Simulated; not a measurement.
## Electronic structure of CuNi₅ in real space

Input

```
crystal:
  lattice:
    - [2.5057769117, 0.0, 0.0]
    - [0.0, 2.5057769117, 0.0]
    - [0.0, 0.0, 10.5691266117]
  atoms:
    - { symbol: Cu, position: [0.5, 0.5, 0.5] }
    - { symbol: Ni, position: [0.0, 0.0, 0.6722200563], spin: 0.74 }
    - { symbol: Ni, position: [0.5, 0.5, 0.8348916266], spin: 0.74 }
    - { symbol: Ni, position: [0.0, 0.0, 0.0], spin: 0.74 }
    - { symbol: Ni, position: [0.5, 0.5, 0.1651083734], spin: 0.74 }
    - { symbol: Ni, position: [0.0, 0.0, 0.3277799437], spin: 0.74 }
basis:
  ecutwfc: 420
kpoints:
  mp_grid: { grid: [14, 14, 4] }
hamiltonian:
  xc: pbe
scf:
  occupations: { method: gaussian, width: 0.1 }
output:
  forces: true
  stress: true
  eigenvalues: true
  populations: true
  write_density: true
  write_potential: true
  elf: true
  volumetric_format: npy
magnetization:
  spin_polarized: true
relax:
  adjacent_minimum: "off"
  f_tol: 0.01
  max_steps: 80
  cell: { stress_tol: 0.05 }
```

Run with:

```sh
dft run input.yaml --threads 1 --pin off --max-ram 2560MiB --backend cpu --events-out ev --progress --plain --runs-dir out
```

Below, planes, directions and counts refer to the conventional cell (a = 2.50 Å, b = 2.50 Å, c = 10.62 Å, α = 90.00°, β = 90.00°, γ = 90.00°).

The fields are those of the run's last geometry, not of the input's.

Space group P4/mmm; a structure generated by program, which may or may not match a known phase; spin-polarised.

All numbers below come from DFT PBE, scalar-relativistic, plane waves, PAW.

The density is the valence pseudo-density of a PAW calculation; it isn't the true density close to the nuclei.

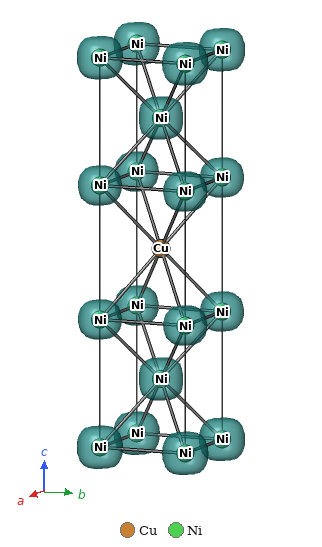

Figure 1. Isosurfaces of the magnetisation density (up minus down) at +0.15 (teal) and −0.15 e/Å³ (pink), seen slightly off an axis. Sticks mark near contacts.

> Describe the spin distribution.

The largest spin moments sit on Ni: +0.7 μB (×3) and +0.5 μB (×2) in one cell of 6 atoms: parallel moments (a ferromagnetic arrangement) in this solution. The cell of the calculation (6 atoms) carries 2.9 μB of net spin moment. Only one sign reaches the isovalue.

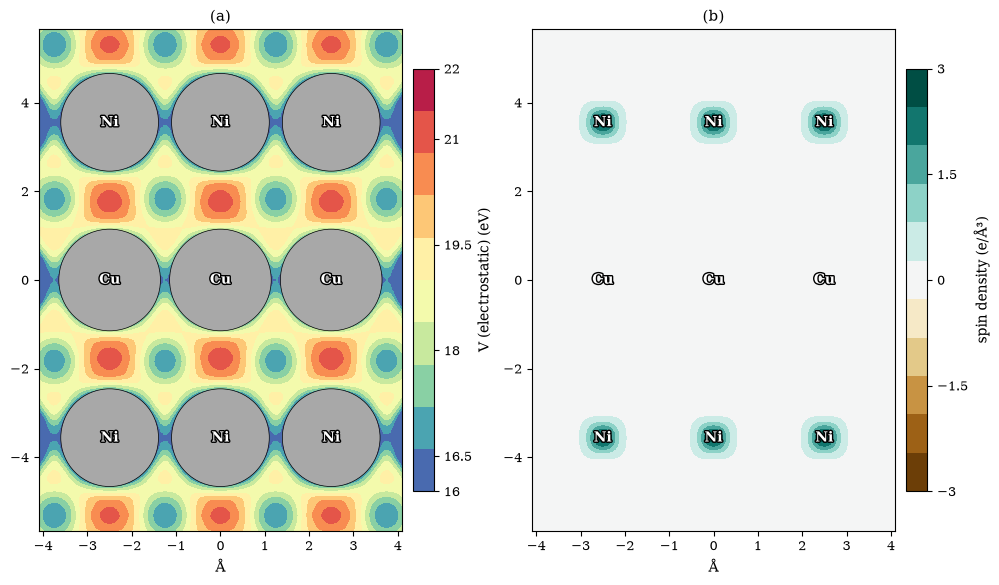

Figure 2. (a) electrostatic potential (local pseudopotential plus Hartree) felt by an electron; (b) spin density (up minus down) on the (100) plane of the conventional cell. Grey discs cover the atomic cores in the potential map.

> Describe what can be read from this map.

Atoms in the plane: Cu and Ni. The largest spin moments sit on Ni: +0.7 μB (×3) and +0.5 μB (×2) in one cell of 6 atoms: parallel moments (a ferromagnetic arrangement) in this solution. The cell of the calculation (6 atoms) carries 2.9 μB of net spin moment. Outside the cores the potential energy rises away from the atoms and is highest about 1.8 Å from the nearest atoms; its zero is arbitrary.

> Does the calculation make it a metal, or give it a gap?

It is metallic or semimetallic at this level of theory: no gap opens.

Run time: the PBE cell relaxation behind this (6 atoms in its input) took 6.6 min (wall time) on one thread of Intel Xeon Platinum 8488C (Sapphire Rapids), with a peak memory of 0.97 GiB. The host was shared with other jobs. The program was a development build.
